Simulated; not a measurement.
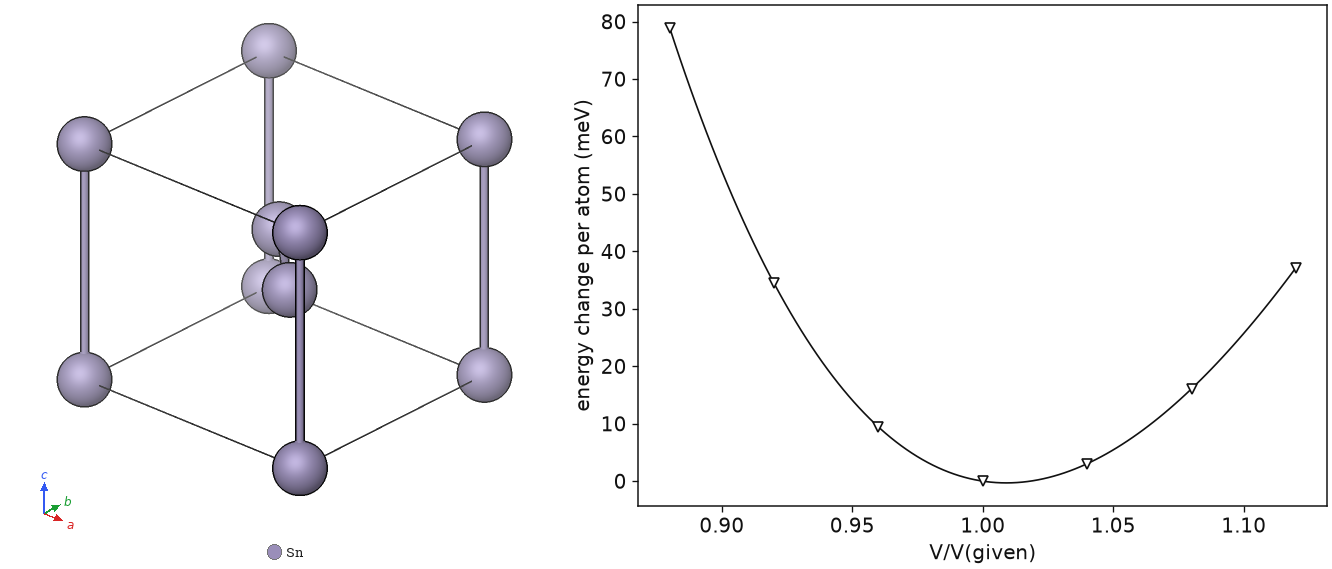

Plotted: energy change per atom against V/V(given) for Sn, space group P6/mmm (No. 191). The conventional cell is drawn beside the plot.

Structure:
```xyz
3
Lattice="5.4651 0.0000 0.0000 -2.7325 4.7329 0.0000 0.0000 0.0000 3.3316" Properties=species:S:1:pos:R:3 pbc="T T T"
Sn    5.4651    0.0000    0.0000
Sn    0.0000    3.1553    1.6658
Sn    2.7325    1.5776    1.6658
```

How it was computed, with an electronic-structure code: plane-wave DFT, scalar-relativistic PAW made under PBE with cores redone for the functional, no dispersion; the given relaxed cell is scaled uniformly, energy at zero smearing counts from the unscaled cell, pressure at the given Fermi-Dirac smearing is positive in compression. Level: RPBE, no spin polarisation.

| setting | value |
| --- | --- |
| wave cutoff | 420 eV |
| smearing width | 0.1 eV |
| k mesh | 8×8×11 |

V(given) is 28.72 Å³/atom.

This calculation gives: equilibrium volume 28.98 Å³/atom and bulk modulus 41.6 GPa.

Now the level changes from RPBE to LDA, each curve being scaled from that level's own relaxed cell. How do these quantities change?

The equilibrium volume falls from 28.98 to 25.88 Å³/atom (−11 %) and the bulk modulus rises from 41.6 to 56.9 GPa (+37 %). As usual, the local density approximation binds more tightly than this gradient-corrected functional.

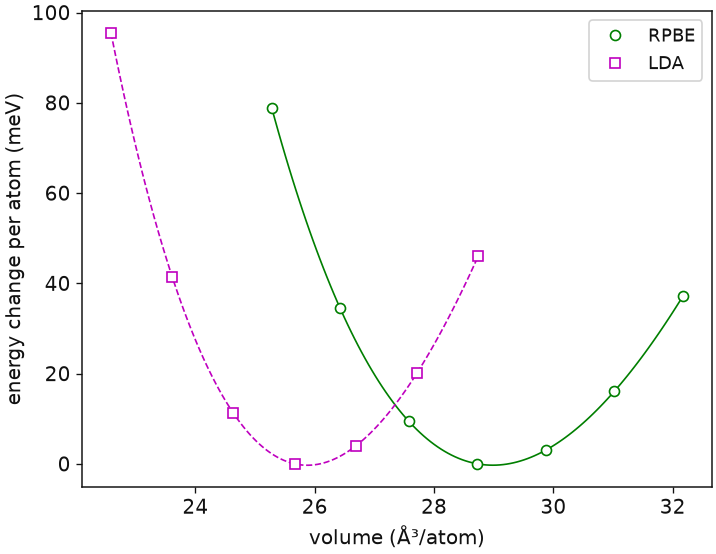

The two results together.

V0 and the bulk modulus come from third-order Birch–Murnaghan fits.

Time and hardware: 14 timed runs behind this (inputs of 3 atoms) took 3 to 5.6 s of wall time each (median 3.7 s), on 2 threads of Arm Neoverse V2 (where recorded). Some hosts were shared with other jobs. The program was a development build.
